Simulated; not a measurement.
```
CELL_PARAMETERS angstrom
4.26740 0.00000 0.00000
-2.13370 3.69567 0.00000
0.00000 0.00000 23.23842
ATOMIC_POSITIONS crystal
Rb 0.33333 0.66667 0.16667
Rb 0.00000 0.00000 0.50000
Rb 0.66667 0.33333 0.83333
La 0.00000 0.00000 0.00000
La 0.66667 0.33333 0.33333
La 0.33333 0.66667 0.66667
S 0.00000 0.00000 0.26670
S 0.66667 0.33333 0.60003
S 0.33333 0.66667 0.93337
S 0.66667 0.33333 0.06663
S 0.33333 0.66667 0.39997
S 0.00000 0.00000 0.73330
```

Space group R-3m; started from the NaFeO2 prototype.

These are results of DFT PBE, scalar-relativistic, plane waves, PAW, not measurements.

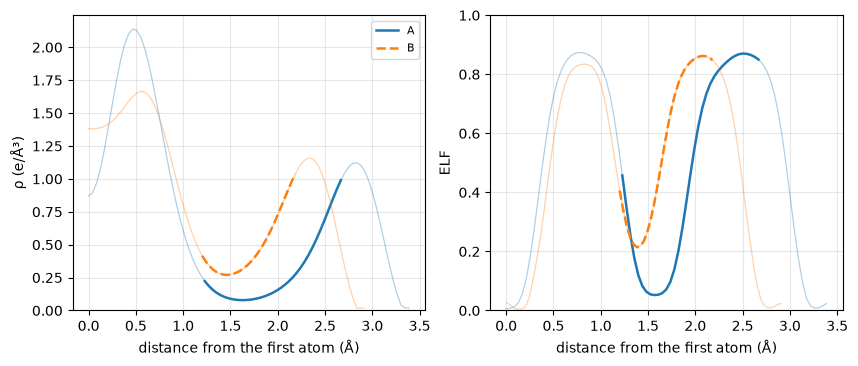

RbLaS2. Valence electron density and ELF along straight lines between neighbouring atoms. Thin, pale parts lie inside the atomic spheres.

The density is the valence pseudo-density of a PAW calculation; it isn't the true density close to the nuclei.

### Which curve belongs to which contact (La–S and Rb–S)? The first atom named is at distance zero.

Curve A: Rb–S (3.39 Å): ρ is about 0.08 e/Å³ halfway; the ELF peaks at about 0.85 in the valence shell of S, 0.9 Å from its nucleus, and drops to about 0.05 between the two atoms; an ionic contact with no shared pair. Curve B: La–S (2.91 Å): ρ is about 0.27 e/Å³ halfway; the ELF peaks at about 0.85 in the valence shell of S, 0.8 Å from its nucleus, and drops to about 0.20 between the two atoms; a closed-shell, largely ionic contact.

The PBE single point behind this (4 atoms in its input) needed 18 s of wall time on 4 threads of Intel Xeon at 2.7 GHz, with a peak memory of 0.69 GiB. Command: `dft run input.yaml --threads 4 --pin off --max-ram 9216MiB --backend cpu --events-out ev --progress --plain --runs-dir out`. The host was shared, so the time is rough. The program was a development build.
